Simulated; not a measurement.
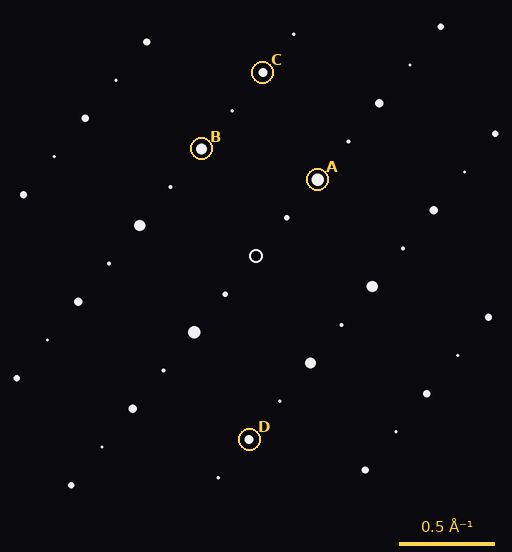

Simulated selected-area electron diffraction pattern (200 kV, kinematic approximation, thin crystal, B = 0.3 Å² for all atoms). The zone axis points towards the electron source and the pattern is seen from the source side.

Crystal: ThAs2, space group Fm-3m (No. 225), a = 7.73 Å. Structure: the input geometry of an electronic-structure calculation (not necessarily at equilibrium); the starting structure was generated, so it need not be a known form of this composition.

Spot A is indexed 0 0 -4 and spot B -2 4 -2.

Question: Give hkl for C, D.

Answer: C = A + B = -2 4 -6 (d = 1.033 Å). D = −A − B = 2 -4 6 (d = 1.033 Å).

Question: Give [uvw].

Answer: The cross product of A and B is parallel to [210]; every spot obeys hu + kv + lw = 0.

The LDA single point behind this (3 atoms in its input) needed 1.5 s of wall time on 4 threads of Arm Neoverse N1, with a peak memory of 0.44 GiB. The host was shared, so the time is rough. The program was a development build.
